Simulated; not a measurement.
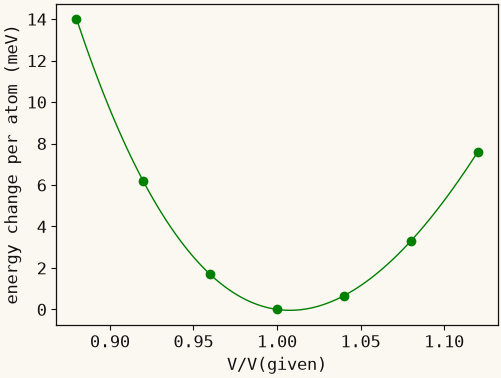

The picture above shows the energy change per atom against V/V(given).

Computed with an electronic-structure code: plane-wave DFT, scalar-relativistic PAW made under PBE with cores redone for the functional, no dispersion; the given relaxed cell is scaled uniformly, energy at zero smearing counts from the unscaled cell, pressure at the given Fermi-Dirac smearing is positive in compression. Level: PBE, no spin polarisation.

Question: For which of these solids was it computed?
A. F, C2/c (No. 15), 19.5 Å³/atom
B. Cs, P6_3/mmc (No. 194), 116.8 Å³/atom
C. Mo, P6/mmm (No. 191), 16.1 Å³/atom

Answer: B, Cs: energy change per atom from 0.00 meV to 14.02 meV, V0 117.7 Å³/atom, B0 1.96 GPa. The others give: F, energy change per atom from 0.00 meV to 37.37 meV, V0 19.49 Å³/atom, B0 34.1 GPa; Mo, energy change per atom from 0 meV to 213 meV, V0 16.12 Å³/atom, B0 238 GPa.

For F, limits of the calculation: bonds stretch with the cell, so the curve is stiffer than the relaxed crystal; no dispersion: the cell expands far past the measured one.

Time and hardware: 21 timed runs behind this (PBE equation of state; inputs of 2 to 4 atoms) needed 4.8 to 12 s of wall time each (median 7.8 s), on one thread (processor not recorded). The program was a development build.
